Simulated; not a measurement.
Band-structure calculation of AlN

The run: band-structure calculation of AlN (4 atoms in the cell). Method and program: DFT, r2SCAN, plane waves, PAW, no spin polarisation.

The structure was built on a prototype by a generator. The geometry comes from this level: r2SCAN (a point of a series of strains). It belongs to a series of runs on one base structure; here: hydrostatic strain -0.8%. Figures and captions count atoms from 1; the log counts them from 0 in places.

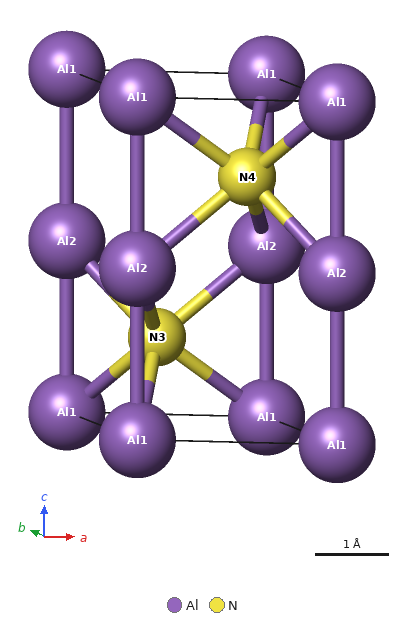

*The structure as given in the input (ball-and-stick view of the cell of the calculation, seen slightly off an axis; atoms are numbered from 1 in the order of the input).*

Near neighbours in the crystal (not all of them lie inside the picture): Al has 2 Al at 2.40 Å and 6 N at 2.02 Å; N has 6 Al at 2.02 Å.

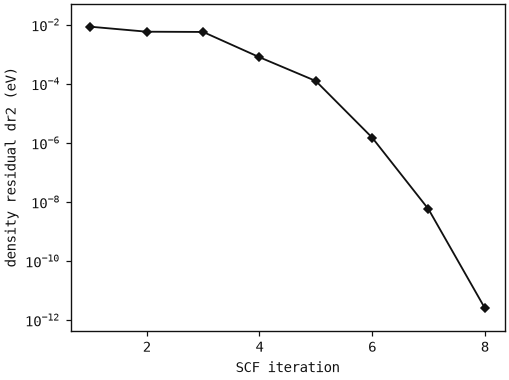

*Convergence of the self-consistent field: density residual dr2 against the SCF iteration.*

The residual falls at every step.

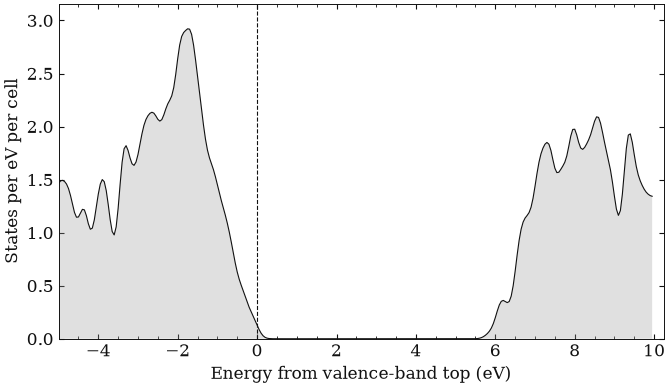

*Density of states (the curve is built from the levels of the k mesh with Gaussians 0.3 eV wide, which also blur the band edges), with energies from the valence-band top.*

There is a gap of 5.87 eV on the k-point mesh. Small ripples come from the finite k-point mesh.

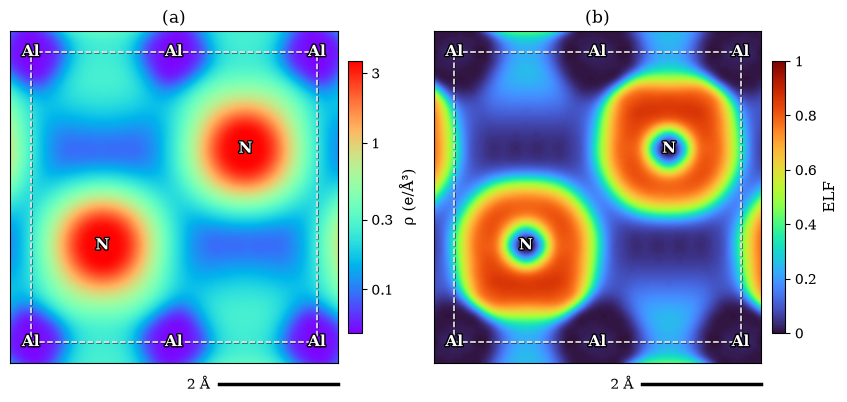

*(a) valence charge density (pseudo); (b) ELF on the (110) plane of the conventional cell.*

Atoms in the plane: Al and N. Al–N (2.02 Å): ρ at the midpoint is about 0.55 e/Å³; the ELF is about 0.80 at the midpoint. Al–Al (2.40 Å): the density is about 0.25 e/Å³ at the midpoint; the ELF is about 0.25 at the midpoint. Away from the nuclei the density in this plane falls to 0.09 e/Å³ at its lowest. The fields are those of the smooth PAW valence density.

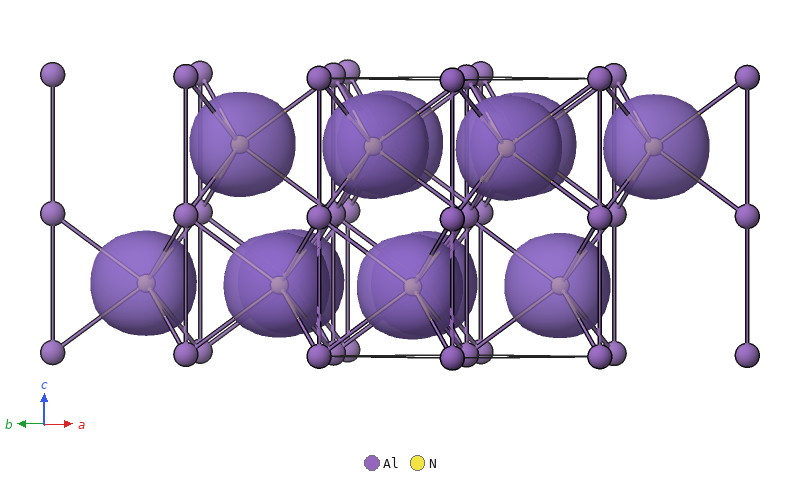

*Isosurface of the valence electron density at 0.6 e/Å³ (purple), seen at an oblique angle. Sticks mark near contacts. The outline is the cell set on symmetry axes.*

At this value the density breaks into separate islands; it holds about 60 % of the electrons treated as valence. It is pinched off along the Al–N (2.02 Å) and Al–Al (2.40 Å) contacts. On the grid the lowest density along these lines, outside the cores, is 0.46 e/Å³ (Al–N, 2.02 Å) and 0.23 e/Å³ (Al–Al, 2.40 Å).

The input and output of the run follow.

### The input
```yaml
crystal:
  lattice:
    - [2.8107568602, 0.0, 0.0]
    - [-1.4053784301, 2.4341868448, 0.0]
    - [0.0, 0.0, 4.8032509557]
  atoms:
    - { symbol: Al, position: [0.0, 0.0, 0.0] }
    - { symbol: Al, position: [0.0, 0.0, 0.5] }
    - { symbol: "N", position: [0.3333333333, 0.6666666667, 0.25] }
    - { symbol: "N", position: [0.6666666667, 0.3333333333, 0.75] }
kpoints:
  mp_grid: { grid: [12, 12, 6] }
  band_path:
    path:
      - [0.0, 0.0, 0.0]
      - [0.5, 0.0, 0.0]
      - [0.3333333333, 0.3333333333, 0.0]
      - [0.0, 0.0, 0.5]
      - [0.5, 0.0, 0.5]
      - [0.3333333333, 0.3333333333, 0.5]
      - [0.0, -0.5, 0.317708]
    npoints: 1
hamiltonian:
  xc: r2scan
scf:
  occupations: { method: fixed }
  n_extra_bands: 5
output:
  forces: true
  stress: true
  eigenvalues: true
  write_density: true
  write_potential: true
  elf: true
  volumetric_format: npy
```

Command:
```bash
dft run input.yaml --threads 4 --pin off --max-ram 3686MiB --backend cpu --events-out ev --progress --plain --runs-dir out
```

### Output
```
scf.n_extra_bands = 5 over 8 filled bands (N_el = 16.0): the run solves 13 bands
Engine: dft, aarch64-unknown-linux-gnu
Pseudopotentials: kind: paw
Pseudopotential: Al, paw, valence charge 3, recommended cutoff 500 eV (meta_gga), Al.paw
Pseudopotential: N, paw, valence charge 5, recommended cutoff 500 eV (meta_gga), N.paw
Functional definition: r2SCAN
  parameter k0 = 0.174
  parameter k1 = 0.065
  parameter a1 = 4.9479
  exchange = r2scan_x(k0 = k0, k1 = k1, a1 = a1)
  correlation = r2scan_c
Crystal: 4 atoms, lattice volume = 32.863 Å³
Basis set: ecut = 500 eV, 845 PW (Γ), exchange–correlation on 96×96×144 points (64 copies of the dense FFT grid, shifted against one another)
Bands: 13, of which v1, the nominal top of the filled ones, is band 8 counted from 1 (7 counted from 0)
Symmetry: 24 space group operations
Space group: P63/mmc (ITA 194), of the structure as read, at distance tolerance 3.2e-5 Å
k-points: 76 of 864
Non-local potential: Al, projectors of the file, l = 0: 2, l = 1: 2, l = 2: 1
Non-local potential: N, projectors of the file, l = 0: 2, l = 1: 2, l = 2: 1
PAW form: soft (Blöchl's): semilocal exchange-correlation on the pseudo side does not see the compensation charge
PAW frozen core: Al, regenerated for the run's functional (the file was generated under x = pbe(κ = 0.804, μ = 0.2195149727645171), c = pbe(β = 0.06672455060314922))
PAW frozen core: N, regenerated for the run's functional (the file was generated under x = pbe(κ = 0.804, μ = 0.2195149727645171), c = pbe(β = 0.06672455060314922))
PAW one-centre angular grid: Al, 302 points (default); XC on 160 Gauss nodes
PAW one-centre angular grid: N, 302 points (default); XC on 160 Gauss nodes
Initial density: superposition of atomic densities (neutral atoms: chi_scale 0, normalization atom), corrected by the library's trained network
Initial wavefunctions: pseudopotential atomic-orbital guess
Functional: x = r2scan, c = r2scan; τ floored in thin density (d = 2e-4 eV/Å³)
SCF iter   1: F=—  HF=-1855.350927 eV  |F-HF|=—  |Δ(HF+E_count)|=         —  Δρ=6.30e-3  dr2=8.62e-3  dr2_τ=3.22e-1  ethr=1.77e-3  ⟨swp⟩=5.1  Hψ=5397  notcnv=0  defer=213
preconditioner: auto → none  [insulator: Δε(μ)=5.720 eV  Ē_g=16.343 eV  n_scr=2 (ndim 8)  ℏωp=25.9 eV  f_vac=0.000  ε∞_Penn≈3.5]
SCF iter   2: F=—  HF=-1855.593000 eV  |F-HF|=—  |Δ(HF+E_count)|=   2.42e-1  Δρ=5.29e-3  dr2=5.84e-3  dr2_τ=1.28e-4  ethr=5.39e-5  ⟨swp⟩=3.0  Hψ=2520  notcnv=0  defer=226
SCF iter   3: F=—  HF=-1855.594483 eV  |F-HF|=—  |Δ(HF+E_count)|=   1.48e-3  Δρ=4.04e-3  dr2=5.73e-3  dr2_τ=4.60e-4  ethr=3.65e-5  ⟨swp⟩=2.8  Hψ=1777  notcnv=0  defer=225
SCF iter   4: F=—  HF=-1855.593610 eV  |F-HF|=—  |Δ(HF+E_count)|=   8.73e-4  Δρ=1.53e-3  dr2=7.98e-4  dr2_τ=1.09e-5  ethr=3.58e-5  ⟨swp⟩=3.0  Hψ=1636  notcnv=0  defer=224
SCF iter   5: F=—  HF=-1855.593564 eV  |F-HF|=—  |Δ(HF+E_count)|=   4.65e-5  Δρ=6.07e-4  dr2=1.25e-4  dr2_τ=3.00e-6  ethr=4.99e-6  ⟨swp⟩=3.0  Hψ=1584  notcnv=0  defer=221
SCF iter   6: F=—  HF=-1855.593552 eV  |F-HF|=—  |Δ(HF+E_count)|=   1.15e-5  Δρ=6.82e-5  dr2=1.51e-6  dr2_τ=2.03e-8  ethr=7.83e-7  ⟨swp⟩=2.2  Hψ=1399  notcnv=0  defer=129
SCF iter   7: F=—  HF=-1855.593550 eV  |F-HF|=—  |Δ(HF+E_count)|=   2.03e-6  Δρ=4.01e-6  dr2=5.67e-9  dr2_τ=9.65e-11  ethr=6.25e-10  ⟨swp⟩=11.4  Hψ=8994  notcnv=0
SCF iter   8: F=-1855.593550 eV  HF=-1855.593550 eV  |F-HF|=5.46e-12  |Δ(HF+E_count)|=  7.16e-10  Δρ=1.13e-7  dr2=2.53e-12  dr2_τ=5.19e-13  ethr=3.54e-11  ⟨swp⟩=5.0  Hψ=4982  notcnv=0
SCF 1 converged in 8 iterations: F = -1855.593550 eV  dr2 = 2.53e-12
  greatest PAW one-centre occupation: 0.792 electrons in one spin orbital (limit 2), on the N atom at site 3 (counted from 0), in its partial waves of l = 0
NSCF: frozen V_eff on 7 k-points
SCF converged after 8 iterations
Free energy (F): -1855.593550 eV
Harris-Foulkes:  -1855.593550 eV  (|F-HF|=5.46e-12)
Internal energy: -1855.593550 eV  (E = F + TS)
E sigma→0 (E₀):  -1855.593550 eV
Fermi energy:    11.199284 eV
--- Per-component energies (eV) ---
  E_band       = 69.723396
  E_kinetic    = 329.129023
  E_local      = -339.418259  (includes V_loc(G=0)·N_el)
  E_nonlocal   = 106.870507
  E_hartree    = 124.787087
  E_xc         = -200.717713
  E_vxc        = -242.671200  (∫ρ·V_xc dr)
  E_paw        = -1204.571311  (= ΣΔE_a)
  E_vpaw       = -46.697983  (= ΣTr[D̂ρ^β])
  E_aug_tail   = 0.000039  (compensation charges beyond the density's cutoff)
  E_vtau       = 12.937120  (kinetic-family band-sum trace: ∫τ·v_τ [+ j·A + Jᵃ·Aᵃ] dr)
  E_ewald      = -671.493578
  E_core_change = -0.179345  (= ΣΔE_core)
  E_smearing   = -0.000000  (= −TS)
  E_closure    = 0.000000  (closes the sum)
  Σ components = -1855.593550   (vs F -1855.593550, Δ=0.00e0)
--- Forces (eV/Å), atoms counted from 1 ---
  atom   1  Al    -0.00000000     0.00000000    -0.00000000
  atom   2  Al    -0.00000000    -0.00000000    -0.00000000
  atom   3  N     -0.00000000     0.00000000     0.00000000
  atom   4  N     -0.00000000    -0.00000000     0.00000000
  max |Σ_I F_I| component: 7.40e-17 eV/Å
--- Stress (GPa, compression-positive) ---
        6.149421       0.000000       0.000000
        0.000000       6.149421       0.000000
        0.000000       0.000000       7.236780
  P = ⅓ Tr σ = 6.5119 GPa (65.119 kbar)
--- Band table (eV; the first three rows and the last of 76) ---
  k-point 0: bands = ["-7.3862", "-4.4127", "2.3017", "10.2435", "10.2435", "10.6059", "11.1993", "11.1993", "17.4633", "18.4682", "20.8537", "24.8254", "24.8254"]
  k-point 1: bands = ["-7.2510", "-4.7396", "2.8605", "9.8250", "10.3037", "10.3037", "11.1314", "11.1314", "17.9513", "18.5314", "21.0147", "24.4903", "24.4903"]
  k-point 2: bands = ["-6.8552", "-5.4654", "4.2669", "8.0884", "10.4709", "10.4709", "10.9487", "10.9487", "18.6317", "18.6853", "21.6620", "23.9924", "24.1547"]
  k-point 75: bands = ["-3.2311", "-3.2311", "4.6275", "4.6275", "4.7993", "4.7993", "9.4301", "9.4301", "18.6062", "18.6062", "21.4389", "21.4389", "24.0588"]
```

### File bands.tsv
```
# k_distance	band_0	band_1	band_2	band_3	band_4	band_5	band_6	band_7	band_8	band_9	band_10	band_11	band_12
# fermi_ev = 11.199284
# lock_threshold_ev = 1e-6
# [0, 0, 0] at k_distance = 0.000000
# [0.5, 0, 0] at k_distance = 1.290613
# [0.3333333333, 0.3333333333, 0] at k_distance = 2.035748
# [0, 0, 0.5] at k_distance = 3.663230
# [0.5, 0, 0.5] at k_distance = 4.953843
# [0.3333333333, 0.3333333333, 0.5] at k_distance = 5.698979
# [0, -0.5, 0.317708] at k_distance = 8.396165
# levels_relative_to = fermi_ev
# free_energy_ev = -1855.593550
# largest_residual_norms_ev = 6.511e-4 8.726e-4 8.214e-4 4.736e-4 9.082e-4 5.852e-4 5.655e-4 1.066e-3 8.209e-4 8.229e-4 2.696e-3 1.647e-3 1.480e-3
0.000000	-18.585501	-15.612015	-8.897572	-0.955763	-0.955763	-0.593357	0.000000	0.000000	6.264005	7.268933	9.654378	13.626129	13.626129
1.290613	-15.268119	-14.493344	-7.885610	-6.511542	-5.277029	-3.181336	-2.709322	-1.217166	6.085544	7.407510	7.575179	11.946336	12.209067
2.035748	-14.486894	-14.486894	-7.472239	-5.147651	-5.147651	-4.949815	-4.001291	-4.001291	6.409301	11.073253	11.073253	11.253452	11.253452
3.663230	-17.432172	-17.432172	-5.087462	-5.087462	-0.493374	-0.493374	-0.493374	-0.493374	7.606882	7.606882	11.600687	11.600687	12.976691
4.953843	-14.835080	-14.835080	-8.091408	-8.091408	-2.843955	-2.843955	-2.040160	-2.040160	6.610373	6.610373	7.907157	7.907157	14.480042
5.698979	-14.430353	-14.430353	-6.571816	-6.571816	-6.399970	-6.399970	-1.769219	-1.769219	7.406872	7.406872	10.239601	10.239601	12.859478
8.396165	-15.064389	-14.631726	-8.243538	-7.516028	-3.886703	-2.497345	-2.417479	-1.618734	5.860220	6.868937	8.528053	8.853421	13.225616
```

### File rho_z.tsv
```
# z_ang	rho[e/angstrom^3]
# format = dft-planar-average/11
# lattice	2.810756860	0.000000000	0.000000000
# lattice	-1.405378430	2.434186845	0.000000000
# lattice	0.000000000	0.000000000	4.803250956
# sites	4
# site	13	0.000000000	0.000000000	0.000000000
# site	13	0.000000000	0.000000000	2.401625478
# site	7	0.000000000	1.622791230	1.200812739
# site	7	1.405378430	0.811395615	3.602438217
0.000000	1.856952e-1
0.133424	1.975887e-1
0.266847	2.336096e-1
0.400271	2.955660e-1
0.533695	3.853342e-1
0.667118	5.029162e-1
0.800542	6.381107e-1
0.933965	7.611715e-1
1.067389	8.409851e-1
1.200813	8.672896e-1
1.334236	8.409851e-1
1.467660	7.611715e-1
1.601084	6.381107e-1
1.734507	5.029162e-1
1.867931	3.853342e-1
2.001355	2.955660e-1
2.134778	2.336096e-1
2.268202	1.975887e-1
2.401625	1.856952e-1
2.535049	1.975887e-1
2.668473	2.336096e-1
2.801896	2.955660e-1
2.935320	3.853342e-1
3.068744	5.029162e-1
3.202167	6.381107e-1
3.335591	7.611715e-1
3.469015	8.409851e-1
3.602438	8.672896e-1
3.735862	8.409851e-1
3.869285	7.611715e-1
4.002709	6.381107e-1
4.136133	5.029162e-1
4.269556	3.853342e-1
4.402980	2.955660e-1
4.536404	2.336096e-1
4.669827	1.975887e-1
```

### File v_z.tsv
```
# z_ang	v_es[eV]	v_tot[eV]
# format = dft-planar-average/11
# xc	r2scan
# density_cutoff_ev	2000
# datasets	Al=:simpson_from_first_knot:soft:shift=0	N=:simpson_from_first_knot:soft:shift=0
# lattice	2.810756860	0.000000000	0.000000000
# lattice	-1.405378430	2.434186845	0.000000000
# lattice	0.000000000	0.000000000	4.803250956
# sites	4
# site	13	0.000000000	0.000000000	0.000000000
# site	13	0.000000000	0.000000000	2.401625478
# site	7	0.000000000	1.622791230	1.200812739
# site	7	1.405378430	0.811395615	3.602438217
0.000000	4.548287e0	-6.240451e0
0.133424	4.604846e0	-6.294671e0
0.266847	4.748248e0	-6.461736e0
0.400271	5.031735e0	-6.453023e0
0.533695	5.195707e0	-6.799375e0
0.667118	4.934780e0	-7.796466e0
0.800542	4.328248e0	-9.161183e0
0.933965	3.481012e0	-1.058259e1
1.067389	2.672777e0	-1.158586e1
1.200813	2.331000e0	-1.200577e1
1.334236	2.672777e0	-1.158586e1
1.467660	3.481012e0	-1.058259e1
1.601084	4.328248e0	-9.161183e0
1.734507	4.934780e0	-7.796466e0
1.867931	5.195707e0	-6.799375e0
2.001355	5.031735e0	-6.453023e0
2.134778	4.748248e0	-6.461736e0
2.268202	4.604846e0	-6.294671e0
2.401625	4.548287e0	-6.240451e0
2.535049	4.604846e0	-6.294671e0
2.668473	4.748248e0	-6.461736e0
2.801896	5.031735e0	-6.453023e0
2.935320	5.195707e0	-6.799375e0
3.068744	4.934780e0	-7.796466e0
3.202167	4.328248e0	-9.161183e0
3.335591	3.481012e0	-1.058259e1
3.469015	2.672777e0	-1.158586e1
3.602438	2.331000e0	-1.200577e1
3.735862	2.672777e0	-1.158586e1
3.869285	3.481012e0	-1.058259e1
4.002709	4.328248e0	-9.161183e0
4.136133	4.934780e0	-7.796466e0
4.269556	5.195707e0	-6.799375e0
4.402980	5.031735e0	-6.453023e0
4.536404	4.748248e0	-6.461736e0
4.669827	4.604846e0	-6.294671e0
```

### Key numbers

```csv
quantity,value
outcome,converged
space group (tolerance 0.01 Å),P6₃/mmc (194)
electrons treated,16
free energy,−1855.5936 eV
Fermi energy,11.199 eV
gap on the k-point mesh,5.87 eV
pressure,6.51 GPa
largest force (length of the vector),under 0.001 eV/Å
hardware,"4 threads of an Arm (aarch64) CPU, shared host"
wall time,3.8 s (CPU time 13 s)
peak memory,0.42 GiB
```

### Notes

The cell is under a pressure of 6.5 GPa at this level, so it is not at its volume of zero pressure.
